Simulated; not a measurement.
One cell, run at 7 values of the k-point mesh.
- system: Ba (Im-3m, 1 atom in the cell)
- method: unnamed code, DFT, r2SCAN, plane waves (500 eV) with PAW, scalar-relativistic; Fermi–Dirac smearing of 0.1 eV
ΔE is the free energy less its value at the densest setting, 13×13×13.
Dashed lines or grey bands mark the tolerance: 1 meV/atom and 0.1 GPa.
On logarithmic panels, open markers lie below the reference value and filled ones above.
Values: 2×2×2, 3×3×3, 4×4×4, 6×6×6, 7×7×7, 9×9×9 and 13×13×13.

Question: How do the results converge (to 1 meV/atom and 0.1 GPa)?

Answer: The free energy is within 1 meV/atom of the densest setting's value from 9×9×9 on. The agreement at 6×6×6 is by chance. It is off by 560 meV/atom at 2×2×2, 9.9 meV/atom at 4×4×4 and 2.2 meV/atom at 7×7×7. The pressure is within 0.1 GPa of the densest setting's value from 6×6×6 on. It is off by 4.4 GPa at 2×2×2, 0.58 GPa at 3×3×3 and 0.35 GPa at 4×4×4.

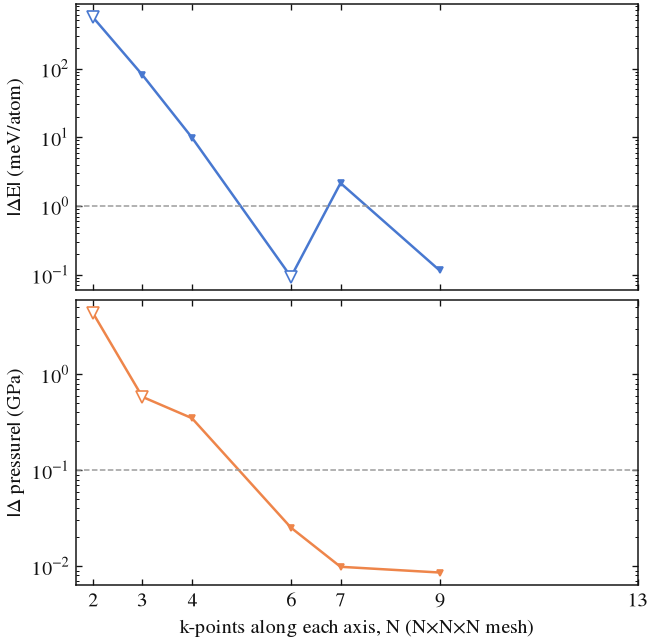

Cost: 7 timed runs behind this took 1.5 to 5.4 s of wall time each (median 2 s), on 2 threads of Intel Xeon Platinum 8375C (Ice Lake). The hosts were shared with other jobs. The program was a development build.
